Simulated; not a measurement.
System: VO, space group Fm-3m (No. 225) (one of a set of cubic test structures, which need not be the stable phase).

How it was computed, with a development build: equation of state of a cubic crystal from periodic Kohn-Sham density functional theory without spin, third-order Birch-Murnaghan fit to the free energies; pressure corrected for the finite basis. Level: r2SCAN.

- structure type: rock salt
- atoms in cell: 2
- space group number: 225
- lattice centring: face-centred primitive
- k mesh: 14×14×14
- occupation method: Fermi–Dirac
- occupation width: 0.1 eV
- wave cutoff: 500 eV
- datasets: soft-1 PAW
- density tolerance: 1e−07 eV
- bands: 14
- density cutoff ratio: 4
- search for lower states: default

What does the calculation give for the energy above the lowest point and pressure against volume? The volume takes the values 8.4262, 8.7009, 8.9757, 9.2505, 9.5252 Å³/atom.

A third-order Birch–Murnaghan fit gives V0 = 9.04 Å³/atom, B0 = 259 GPa and B′ = 4.4. The energy above the lowest point is 37.6 meV/atom at volume 8.4262 Å³/atom and 19.0 meV/atom at 9.5252 Å³/atom; the lowest computed point is at volume 8.9757 Å³/atom (0.0 meV/atom), and no other minimum shows. The pressure falls from 21.2 GPa at volume 8.4262 Å³/atom to −12.1 GPa at 9.5252 Å³/atom, and changes sign near 9.04 Å³/atom.

| volume (Å³/atom) | energy above the lowest point (meV/atom) | pressure (GPa) |
| --- | --- | --- |
| 8.4262 | 37.6 | 21.2 |
| 8.7009 | 10.5 | 10.7 |
| 8.9757 | 0.0 | 1.8 |
| 9.2505 | 3.5 | −5.7 |
| 9.5252 | 19.0 | −12.1 |

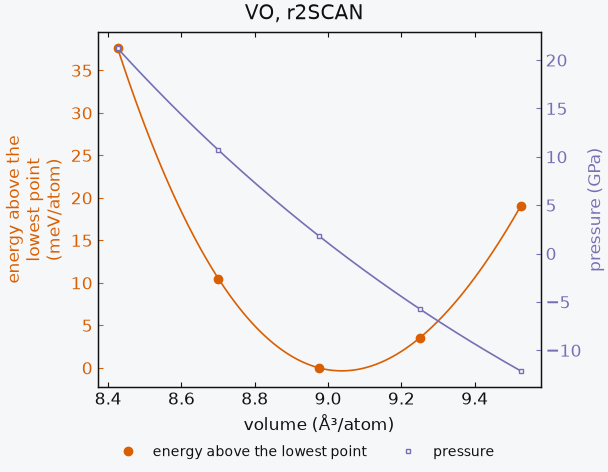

Keep in mind: no spin polarisation, a magnetic state may lie lower.
